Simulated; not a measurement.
## Energy of CoN along an even scaling of the cell

System: CoN (F-43m, 2 atoms in the cell).
Method: DFT PBEsol, scalar-relativistic, plane waves, PAW, spin-polarised.

The 7 runs differ only in the geometry, by an even scaling of the cell at fixed fractional positions. The structure was built on a prototype by a generator; it need not be a known phase.

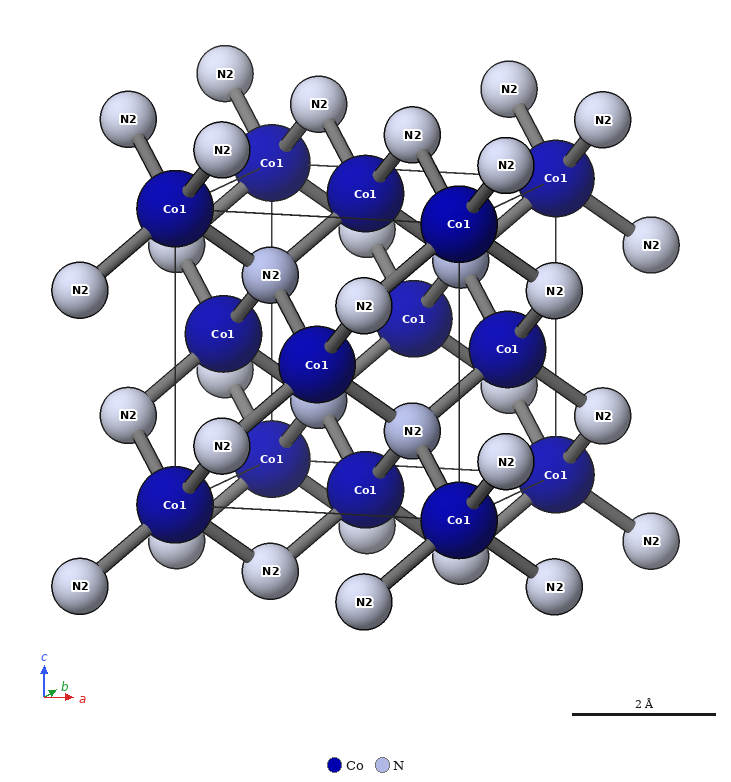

Figure 1. The structure of run 4 (ball-and-stick view of the cell 4 times as large as that of the calculation, set on its symmetry axes, seen slightly off an axis; neighbours outside the cell are drawn fainter; atoms are numbered from 1 in the order of the input).

## Input of run 4
```yaml
crystal:
  lattice:
    - [0.0, 2.1125156672, 2.1125156672]
    - [2.1125156672, 0.0, 2.1125156672]
    - [2.1125156672, 2.1125156672, 0.0]
  atoms:
    - { symbol: Co, position: [0.0, 0.0, 0.0], spin: 0.05 }
    - { symbol: "N", position: [0.25, 0.25, 0.25] }
basis:
  ecutwfc: 420
  ecutrho_ratio: 4
kpoints:
  mp_grid: { grid: [12, 12, 12] }
hamiltonian:
  xc: pbesol
scf:
  occupations: { method: gaussian, width: 0.05 }
output:
  forces: true
  stress: true
  eigenvalues: true
  populations: true
magnetization:
  spin_polarized: true
```

Lattice vectors (Å) and fractional positions of run 4:
```
   0.000000    2.112516    2.112516
   2.112516    0.000000    2.112516
   2.112516    2.112516    0.000000
Co  0.000000  0.000000  0.000000
N   0.250000  0.250000  0.250000
```

Run 5 differs from it as follows:
```diff
-    - [0.0, 2.1125156672, 2.1125156672]
-    - [2.1125156672, 0.0, 2.1125156672]
-    - [2.1125156672, 2.1125156672, 0.0]
+    - [0.0, 2.1198223424, 2.1198223424]
+    - [2.1198223424, 0.0, 2.1198223424]
+    - [2.1198223424, 2.1198223424, 0.0]
```

## Results, with one run withheld

```tsv
run	volume per atom (Å³)	free energy per atom, from the lowest run given (meV)	pressure (GPa)
1	8.873	14.12	12.54
2	9.058	3.49	6.00
3	9.243	0.00	0.13
4	9.428	2.99	−5.14
5	9.526	?	?
6	9.612	11.68	−9.88
7	10.584	131.12	−27.78
```

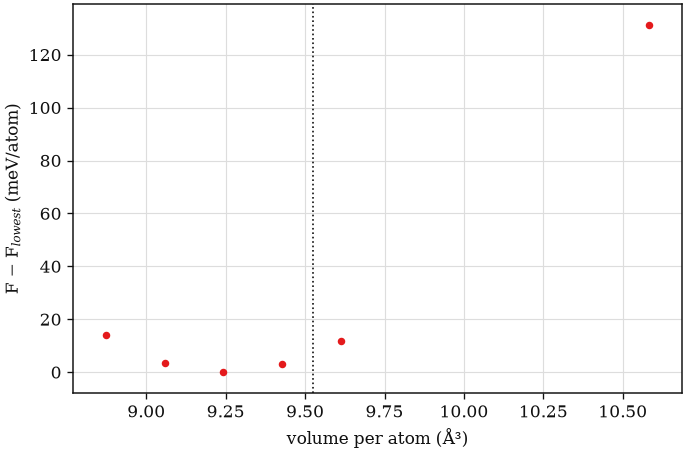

Figure 2. Free energy per atom of the runs given; the dotted line marks run 5.

Estimate the energy of run 5 from the others.

A cubic polynomial in V^(−2/3) (the Birch–Murnaghan form), fitted to the 6 runs given, misses them by at most 0.01 meV per atom. With x = V^(−2/3) − 0.22387 Å⁻², it reads F = 3.4141 − 2175.9 x + 3.4675e+05 x² + 3.604e+05 x³ (meV per atom). At run 5 it gives 6.94 meV per atom, and the run itself gives 6.91. The slope of the fit gives a pressure −dF/dV of −7.74 GPa there, and the run prints −7.72 GPa. The fit has its minimum at 9.247 Å³ per atom, where V d²F/dV² gives 278 GPa: the bulk modulus at this level, since symmetry fixes the shape and the positions.

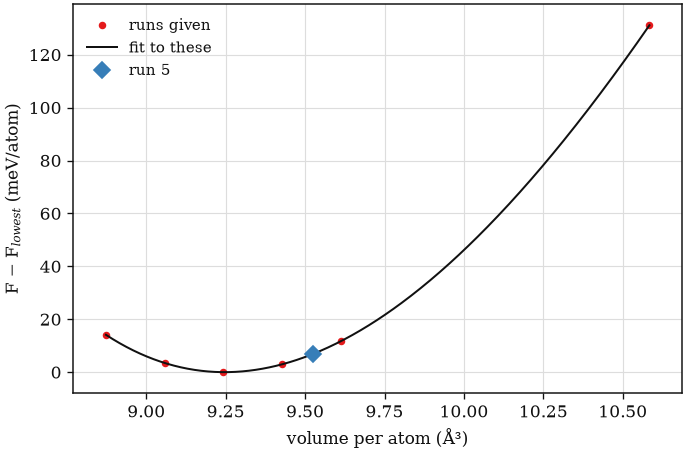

Figure 3. The fit and the withheld run.

## Output, shortened to warnings, some set-up lines, iterations and results (run 5)
```
WARN: the starting moments were not kept: the SCF closed with an absolute magnetisation of 1.6e-6 μB, where they sum to 0.05 μB in size (1 site). That is at most 0.1 of that sum. Measured as dr2_m measures the in/out step, that magnetisation stands 6.2e-12 eV from none, at or under the dr2_threshold of 1.0e-7 eV: it is no larger than a step whose dr2_m would equal this threshold. The system may …
Basis set: ecut = 420 eV, 339 PW (Γ), exchange–correlation on 48×48×48 points (8 copies of the dense FFT grid, shifted against one another)
Symmetry: 24 space group operations
k-points: 72 of 1728 (time reversal used)
Initial density: superposition of atomic densities (chi_scale 0.1, normalization cell, long waves kept (reshape's long-wave potential 0.00 eV rms))
[...]
SCF iter   1: F=—  HF=-5470.488733 eV  |F-HF|=—  |Δ(HF+E_count)|=         —  Δρ=4.80e-2 (↑4.68e-2 ↓4.80e-2)  dr2=1.03e0  dr2_m=1.02e-4  M=0.049 μB ∫|m|=0.050 μB  β_m=0.30  …
SCF iter   2: F=—  HF=-5470.323554 eV  |F-HF|=—  |Δ(HF+E_count)|=   1.65e-1  Δρ=2.45e-2 (↑2.36e-2 ↓2.45e-2)  dr2=2.87e-1  dr2_m=3.20e-4  M=0.035 μB ∫|m|=0.035 μB  β_m=0.36  …
SCF iter   3: F=—  HF=-5470.822229 eV  |F-HF|=—  |Δ(HF+E_count)|=   4.99e-1  Δρ=1.67e-2 (↑1.53e-2 ↓1.67e-2)  dr2=1.16e-1  dr2_m=9.36e-4  M=0.022 μB ∫|m|=0.023 μB  β_m=0.55  …
SCF iter   4: F=—  HF=-5471.373736 eV  |F-HF|=—  |Δ(HF+E_count)|=   5.52e-1  Δρ=1.19e-2 (↑8.69e-3 ↓1.19e-2)  dr2=7.00e-2  dr2_m=5.71e-4  M=0.010 μB ∫|m|=0.010 μB  β_m=0.63  …
SCF iter   5: F=—  HF=-5471.491436 eV  |F-HF|=—  |Δ(HF+E_count)|=   1.18e-1  Δρ=3.83e-3 (↑2.42e-3 ↓3.83e-3)  dr2=7.00e-3  dr2_m=1.23e-4  M=0.004 μB ∫|m|=0.004 μB  β_m=0.82  …
SCF iter   6: F=—  HF=-5471.500109 eV  |F-HF|=—  |Δ(HF+E_count)|=   8.67e-3  Δρ=5.90e-4 (↑5.90e-4 ↓1.93e-4)  dr2=2.73e-5  dr2_m=1.42e-5  M=0.001 μB ∫|m|=0.001 μB  β_m=0.91  …
SCF iter   7: F=—  HF=-5471.500157 eV  |F-HF|=—  |Δ(HF+E_count)|=   4.75e-5  Δρ=1.30e-4 (↑1.30e-4 ↓6.25e-5)  dr2=4.92e-6  dr2_m=2.21e-7  M=0.000 μB ∫|m|=0.000 μB  β_m=0.95  …
SCF iter   8: F=—  HF=-5471.500156 eV  |F-HF|=—  |Δ(HF+E_count)|=   9.18e-8  Δρ=3.68e-5 (↑7.91e-6 ↓3.68e-5)  dr2=1.64e-7  dr2_m=7.22e-8  M=0.000 μB ∫|m|=0.000 μB  β_m=0.98  …
SCF iter   9: F=—  HF=-5471.500156 eV  |F-HF|=—  |Δ(HF+E_count)|=   2.75e-8  Δρ=1.75e-5 (↑1.75e-5 ↓1.28e-5)  dr2=1.27e-7  dr2_m=1.12e-9  M=0.000 μB ∫|m|=0.000 μB  β_m=0.85  …
SCF iter  10: F=—  HF=-5471.500156 eV  |F-HF|=—  |Δ(HF+E_count)|=   7.44e-9  Δρ=6.25e-6 (↑6.25e-6 ↓4.41e-6)  dr2=1.52e-8  dr2_m=1.74e-10  M=0.000 μB ∫|m|=0.000 μB  β_m=0.92  …
SCF iter  11: F=-5471.500156 eV  HF=-5471.500156 eV  |F-HF|=9.94e-10  |Δ(HF+E_count)|=  8.33e-10  Δρ=1.47e-6 (↑1.47e-6 ↓1.30e-6)  dr2=1.13e-9  dr2_m=1.75e-12  M=0.000 μB …
SCF 1 converged in 11 iterations: F = -5471.500156 eV  dr2 = 1.13e-9
WARN: the starting moments were not kept: the SCF closed with an absolute magnetisation of 1.6e-6 μB, where they sum to 0.05 μB in size (1 site). That is at most 0.1 of that sum. Measured as dr2_m measures the in/out step, that magnetisation stands 6.2e-12 eV from none, at or under the …
SCF converged after 11 iterations
Magnetization: 0.0000 μB (11.0000 up, 11.0000 down)
Absolute magnetization: 0.0000 μB (∫|ρ↑−ρ↓|, with the PAW one-centre terms)
Spin contamination: 0.0000 ħ² per cell (⟨S²⟩ above its minimum at these occupations)
Per-site moments (μB) at R_I (Å): [(1.3992010678321352e-6, 0.7572757500116467), (3.3138136260814864e-8, 0.7572757500116467)]
Free energy (F): -5471.500156 eV
Harris-Foulkes:  -5471.500156 eV  (|F-HF|=9.94e-10)
Internal energy: -5471.498297 eV  (E = F + TS)
E sigma→0 (E₀):  -5471.499227 eV
Entropy (-TS):   -0.001859 eV (-0.930 meV/atom)
Fermi energy:    14.103971 eV
--- Per-component energies (eV) ---
  E_band       = -309.866926
  E_kinetic    = 582.010712
  E_local      = -3507.680246  (includes V_loc(G=0)·N_el)
  E_nonlocal   = 501.345823
  E_hartree    = 1448.766645
  E_xc         = -216.449947
  E_vxc        = -279.472279  (∫ρ·V_xc dr)
  E_paw        = -1603.364292  (= ΣΔE_a)
  E_vpaw       = -503.606507  (= ΣTr[D̂ρ^β])
[...]
```

The program warns: starting moments were lost or changed.

Timing: 7 timed runs behind this (PBEsol single point; inputs of 2 atoms) needed 3.5 to 4.8 s of wall time each (median 4.1 s), on 4 threads (processor not recorded). The program was a development build.
